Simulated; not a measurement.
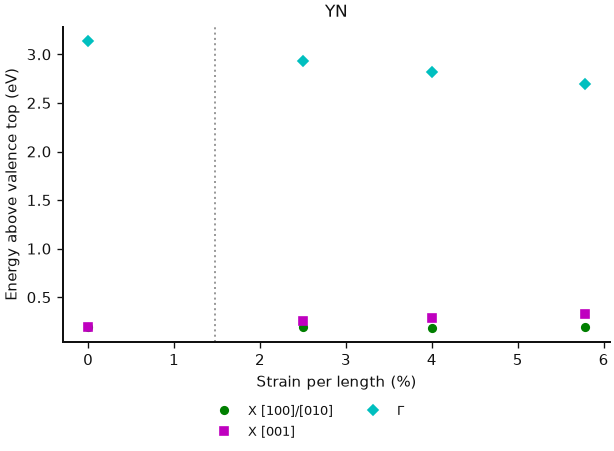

Lowest conduction level at each named k point, counted from the valence-band top at Γ. One run is left out (dotted line).

System: rocksalt YN, space group Fm-3m, 2 atoms in the primitive cell, relaxed with r2SCAN; unstrained, cubic a = 4.896 Å. The cell is strained along z with the other two lengths held; symmetry fixes the atoms. Points keep the names of the unstrained cell; those that the strain makes unlike carry their directions on the cubic axes x, y, z. Method: PBE, built-in PAW set, no spin polarisation, no spin-orbit coupling, 10×10×10 k mesh, 420 eV cutoff, Fermi-Dirac smearing of 0.02 eV.

| strain | X [100]/[010] (eV) | X [001] (eV) | Γ (eV) |
| --- | --- | --- | --- |
| 0 % | 0.20 | 0.20 | 3.14 |
| +2.5 % | 0.19 | 0.25 | 2.93 |
| +4 % | 0.19 | 0.29 | 2.82 |
| +5.78 % | 0.19 | 0.32 | 2.69 |

Estimate the values at +1.48 %.

Fits through the other points give 0.19 eV at X [100]/[010], 0.23 eV at X [001] and 3.02 eV at Γ (straight lines). The run itself gives 0.19, 0.23 and 3.01 eV, within 0.01 eV of the estimates.

How does the strain split the X points of the conduction band?

Unstrained, the X points are equivalent. At +5.78 % the lowest conduction level is 0.19 eV at X [100]/[010] and 0.32 eV at X [001] above the valence top, a splitting of 0.13 eV, or 22 meV for each 1 % of strain on average.

The strain splits the threefold valence top at Γ, and levels count from its highest part. LDA, GGA and most meta-GGA functionals understate gaps.

Cost: 5 timed runs behind this (PBE single point; inputs of 2 atoms) needed 0.58 to 3.3 s of wall time each (median 1.6 s), on 2 to 4 threads of Arm Neoverse V1 (where recorded). Launch command of the longest: `dft run input.yaml --threads 4 --pin off --max-ram 3686MiB --backend cpu --events-out ev --progress --plain --runs-dir out`. Some hosts were shared, and the program was a development build.
